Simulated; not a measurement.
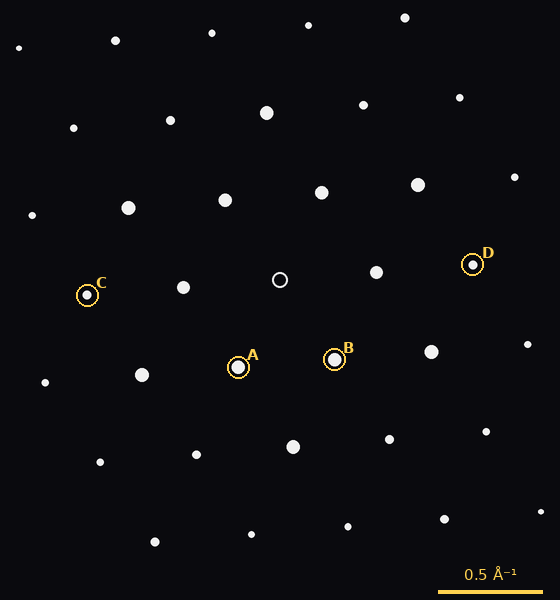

Simulated selected-area electron diffraction pattern (200 kV, kinematic approximation, thin crystal, B = 0.5 Å² for all atoms). The zone axis points towards the electron source and the pattern is seen from the source side.

Crystal: Fe, space group P6_3/mmc (No. 194), a = 2.47 Å, c = 3.91 Å (hexagonal axes). Structure: the geometry relaxed at fixed volume with DFT PBE, scalar-relativistic, plane waves, PAW; the starting structure was generated, so it need not be a known form of this composition.

Spot A is indexed -1 0 0 and spot B 0 -1 0.

**Index the other marked spots.**

C = 2A − 2B = -2 2 0 (d = 1.071 Å). D = −2A + 2B = 2 -2 0 (d = 1.071 Å).

**Find the zone axis.**

The cross product of A and B is parallel to [001]; every spot obeys hu + kv + lw = 0.

Time and hardware: the PBE fixed-volume relaxation behind this (4 atoms in its input) took 2.3 min on 2 threads (processor not recorded). The program was a development build.
